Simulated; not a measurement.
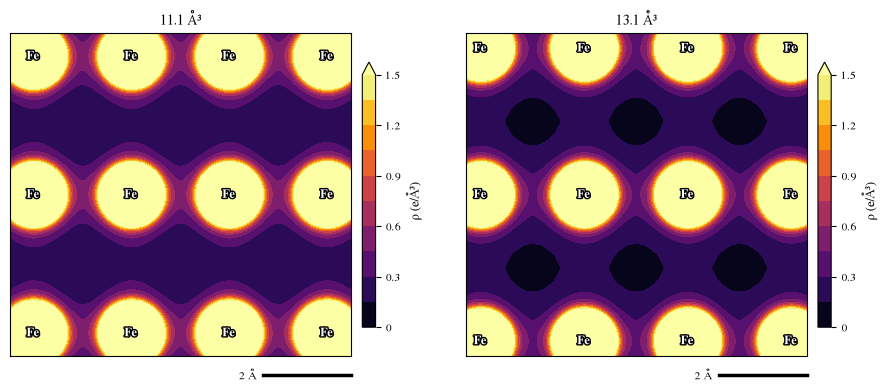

Fe. The valence charge density (pseudo) of cells scaled evenly to different volumes (given per atom above each panel), on the (011) plane of each (indices in the axes of the cell below), at one length scale and on one colour scale.

A generated structure, not necessarily the stable one; spin-polarised.

Method: DFT, PBEsol, plane waves (420 eV) with PAW, scalar-relativistic.

In a PAW calculation such maps are meaningful between the atoms, not at the nuclei.

The largest cell:

```cif
data_structure
_symmetry_space_group_name_H-M 'P 1'
_symmetry_Int_Tables_number 1
_cell_length_a 2.3597
_cell_length_b 2.3597
_cell_length_c 2.3597
_cell_angle_alpha 90.000
_cell_angle_beta 90.000
_cell_angle_gamma 90.000
_cell_volume 13.14
loop_
_atom_site_label
_atom_site_type_symbol
_atom_site_fract_x
_atom_site_fract_y
_atom_site_fract_z
_atom_site_occupancy
Fe1 Fe 0.00000 0.00000 0.00000 1
```

| volume (Å³/atom) | Fe–Fe contact in the plane (Å) | ρ at its midpoint (e/Å³) | largest moment (μB) | 
| --- | --- | --- | --- |
| 11.12 | 2.232 | 0.539 | 1.89 | 
| 12.63 | 2.329 | ? | ? | 
| 13.14 | 2.360 | 0.421 | 2.31 | 

### What values belong in the row with question marks?

Over the known rows ln ρ falls by 1.93 per Å of Fe–Fe distance (the line through the two), which gives 0.447 e/Å³ at 2.329 Å; the calculation gives 0.446 e/Å³. For the largest moment, a straight line in volume between the neighbouring rows gives 2.20 μB; the calculation gives 2.26.

Run times: 3 timed runs behind this needed 3 to 7.2 s of wall time each, on 2 threads (processor not recorded). The program was a development build.
